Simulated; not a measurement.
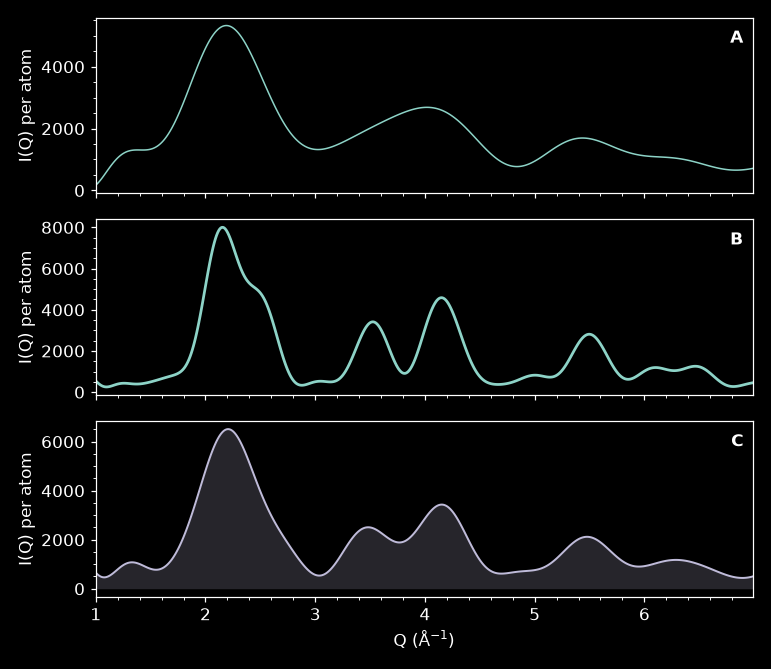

X-ray scattering of spheres cut from the crystal structure of Tb (Fm-3m, a = 5.037 Å, b = 5.037 Å, c = 5.037 Å, α = 90.00°, β = 90.00°, γ = 90.00°), calculated atom by atom with the Debye equation (B = 0.5 Å², no relaxation of the surface). It is based on the input geometry of an electronic-structure calculation (not necessarily at equilibrium); the starting structure was generated, so it need not be a known form of this composition.

The spheres are 10, 14 and 20 Å across. Which curve is which?

curve A: 10 Å (13 atoms); curve B: 20 Å (135 atoms); curve C: 14 Å (43 atoms). Peak widths go roughly as 2π/D, so the largest sphere has the sharpest peaks.

Index the main peaks of the largest sphere.

Q ≈ 2.16 Å⁻¹: 111; Q ≈ 3.52 Å⁻¹: 220; Q ≈ 4.15 Å⁻¹: 311 + 222; Q ≈ 5.50 Å⁻¹: 331 + 420.

Timing: the PBE+U single point behind this took 3.9 s of wall time on 4 threads (processor not recorded). The program was a development build.
